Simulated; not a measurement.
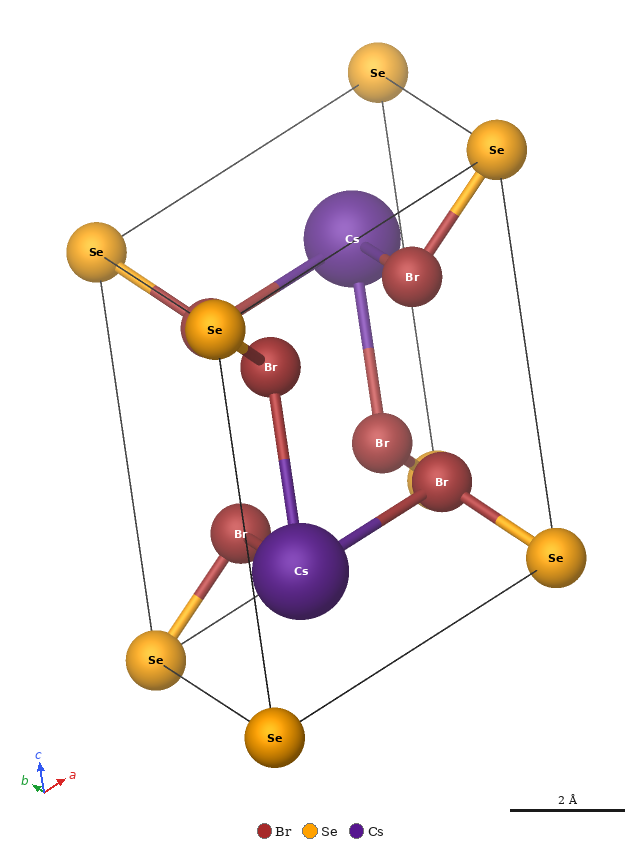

A ball-and-stick rendering, viewed slightly off an axis. The edges of the simulation cell are marked.

```
CELL_PARAMETERS angstrom
0.00000 5.40375 5.40375
5.40375 0.00000 5.40375
5.40375 5.40375 0.00000
ATOMIC_POSITIONS crystal
Br 0.75140 0.24860 0.24860
Br 0.24860 0.75140 0.24860
Br 0.24860 0.75140 0.75140
Br 0.75140 0.24860 0.75140
Br 0.24860 0.24860 0.75140
Br 0.75140 0.75140 0.24860
Se 0.00000 0.00000 0.00000
Cs 0.25000 0.25000 0.25000
Cs 0.75000 0.75000 0.75000
```

Run with an electronic-structure code, DFT, PAW plane waves, PBE and these settings: a basis cut at 420 eV, 4×4×4 k-points, Fermi-Dirac smearing of 0.1 eV, no spin polarisation.

### List the Bader charges.

Cs +0.84 e; Se +0.76 e; Br -0.41 e.

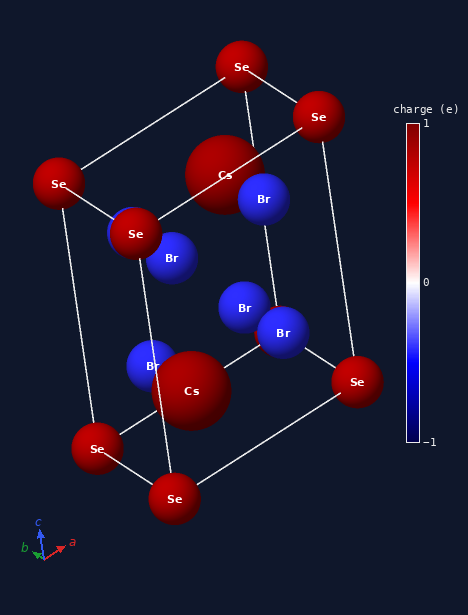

The atoms coloured by those charges.

About the cell: it is a generated cell, made by putting these elements into a known structure type (the compound may or may not exist in this form), and it is unrelaxed. It was run through an electronic-structure code as a DFT input.

Timing: the run behind this (9 atoms in its input) took 81 s of wall time on one thread (processor not recorded). The program was a development build.
